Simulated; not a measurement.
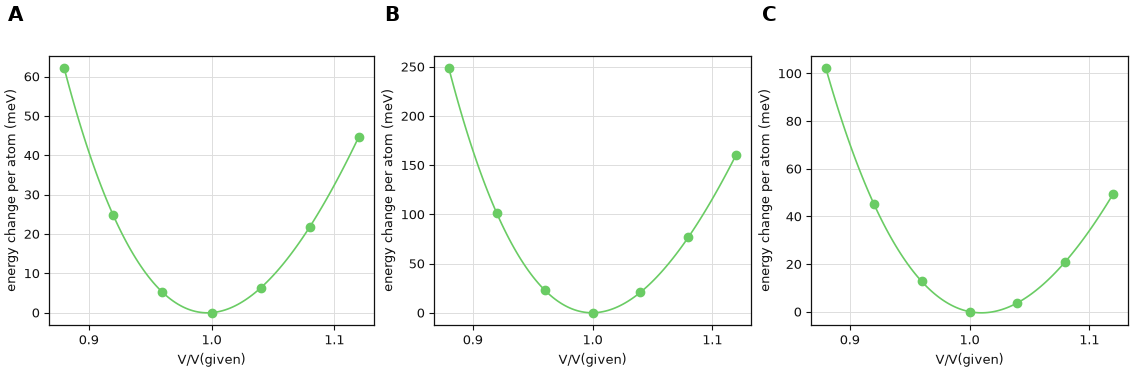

Each panel shows the energy change per atom against V/V(given) for one of these solids: Al, Im-3m (No. 229), 17.0 Å³/atom; Os, Fd-3m (No. 227), 21.4 Å³/atom; Sb, Pm-3m (No. 221), 30.0 Å³/atom.

Method: plane-wave DFT, scalar-relativistic PAW made under PBE with cores redone for the functional, no dispersion; the given relaxed cell is scaled uniformly, energy at zero smearing counts from the unscaled cell, pressure at the given Fermi-Dirac smearing is positive in compression. Level: PBE, no spin polarisation.

> Which panel belongs to which solid?

A is Al (energy change per atom from 0.00 meV to 62.13 meV, V0 16.91 Å³/atom, B0 68.5 GPa); B is Os (energy change per atom from 0 meV to 249 meV, V0 21.44 Å³/atom, B0 205 GPa); C is Sb (energy change per atom from 0 meV to 102 meV, V0 30.26 Å³/atom, B0 52.7 GPa).

Cost: 21 timed runs behind this (PBE equation of state) needed 1 to 4 s of wall time each (median 1.8 s), on one thread of Intel Xeon Platinum 8259CL (Skylake/Cascade Lake). The hosts were shared, so the times are rough. The program was a development build.
